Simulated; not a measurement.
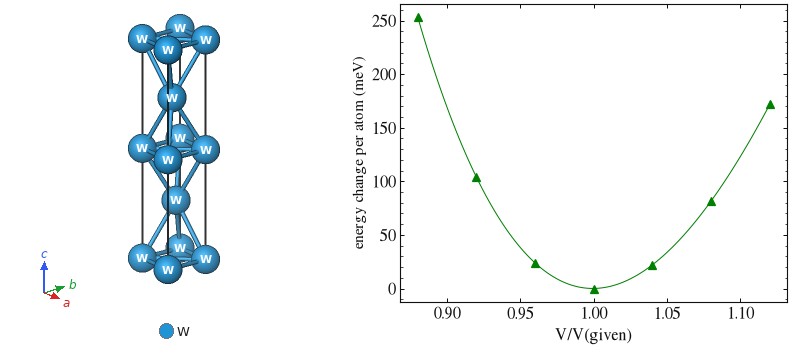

The plot gives the computed energy change per atom against V/V(given) for W, space group P6_3/mmc (No. 194). The conventional cell is drawn beside the plot.

Structure:
```yaml
crystal:
  lattice:
    - [2.79376, 0.00000, 0.00000]
    - [-1.39688, 2.41947, 0.00000]
    - [0.00000, 0.00000, 9.85379]
  atoms:
    - { symbol: W, position: [0.00000, 0.00000, 0.00000] }
    - { symbol: W, position: [0.00000, 0.00000, 0.50000] }
    - { symbol: W, position: [0.33333, 0.66667, 0.25000] }
    - { symbol: W, position: [0.66667, 0.33333, 0.75000] }
```

Calculation: plane-wave DFT, scalar-relativistic PAW made under PBE with cores redone for the functional, no dispersion; the given relaxed cell is scaled uniformly, energy at zero smearing counts from the unscaled cell, pressure at the given Fermi-Dirac smearing is positive in compression. Level: revPBE, no spin polarisation.

```json
{"setting": "wave cutoff", "value": "420 eV"}
{"setting": "smearing width", "value": "0.1 eV"}
{"setting": "k mesh", "value": "15×15×4"}
```

V(given) is 16.65 Å³/atom.

From this curve and the settings, what does the calculation give for the pressure at the same points?

The pressure falls from 45.45 GPa at V/V(given) 0.88 to −24.62 GPa at 1.12, and changes sign near 1.00.

```
V/V(given)  pressure (GPa)
      0.88           45.45
      0.92           27.14
      0.96           12.18
      1.00           -0.03
      1.04           -9.98
      1.08          -18.07
      1.12          -24.62
```

Timing: 7 timed runs behind this (revPBE equation of state; inputs of 4 atoms) needed 3.1 to 4.7 s of wall time each (median 3.7 s), on 2 threads of Arm Neoverse V2. The hosts were shared, so the times are rough. The program was a development build.
